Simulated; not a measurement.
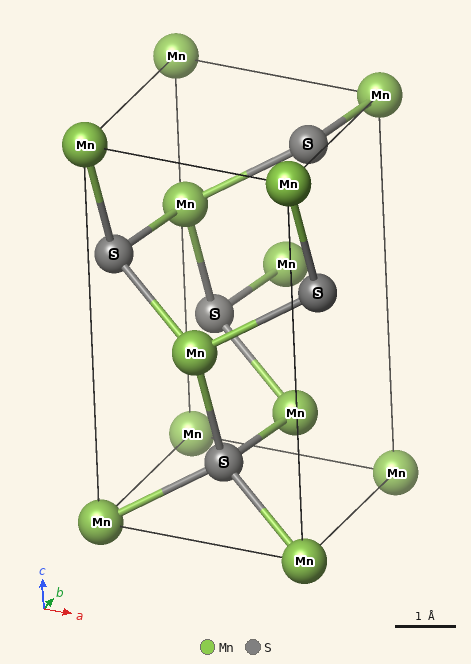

The figure gives a ball-and-stick picture of the atoms, viewed slightly off an axis. Lines trace the edges of the cell (the run's own, in a reduced setting).

```cif
data_structure
_symmetry_space_group_name_H-M 'P 1'
_symmetry_Int_Tables_number 1
_cell_length_a 3.9695
_cell_length_b 6.7126
_cell_length_c 6.8792
_cell_angle_alpha 99.803
_cell_angle_beta 90.029
_cell_angle_gamma 107.150
_cell_volume 172.34
loop_
_atom_site_label
_atom_site_type_symbol
_atom_site_fract_x
_atom_site_fract_y
_atom_site_fract_z
_atom_site_occupancy
Mn1 Mn 0.00596 0.00053 0.00117 1
Mn2 Mn 0.50591 0.00063 0.50122 1
Mn3 Mn 0.25621 0.50058 0.75126 1
Mn4 Mn 0.75610 0.50055 0.25132 1
S1 S 0.56870 0.12590 0.18876 1
S2 S 0.06860 0.12598 0.68880 1
S3 S 0.81885 0.62593 0.93888 1
S4 S 0.31888 0.62605 0.43885 1
```

Method used: DFT, PAW plane waves, r2SCAN. It ran with E_cut = 500 eV, k-points about 0.32 Å⁻¹ apart, Fermi-Dirac smearing of 0.11 eV, collinear spins.

Predict the magnetic state of this cell.

In the lowest state found: antiferromagnetic (within this cell). Site moments: 2 Mn +4.1 μB and 2 Mn −4.1 μB. The net spin moment of the whole cell is 0.0 μB.

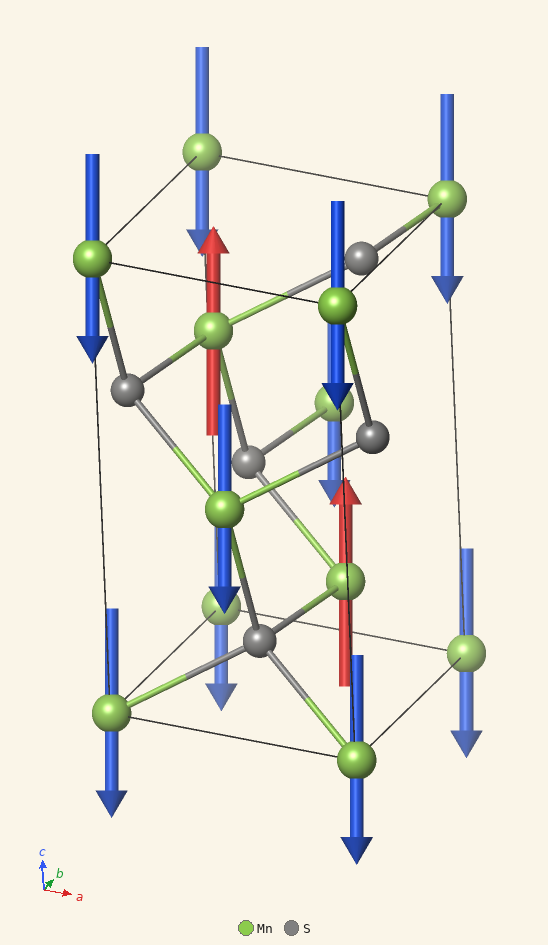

Arrows are the site magnetic moments above 0.25 μB (those induced on non-metal atoms are left out); longer means larger, and red and blue are up and down (without spin-orbit coupling the axis itself is arbitrary).

The initial geometry was a known structure type with the cell strained and the atoms shaken on purpose. The geometry was optimised with DFT, PAW plane waves, r2SCAN.

Cost: the run behind this (8 atoms in its input) took 8 min on 2 threads of Intel Xeon 6975P-C (Granite Rapids), with a peak memory of 1.2 GiB. The command was `dft run input.yaml --threads 2 --pin off --max-ram 4096MiB --backend cpu --events-out ev --progress --plain --runs-dir out`. The host was shared with other jobs. The program was a development build.
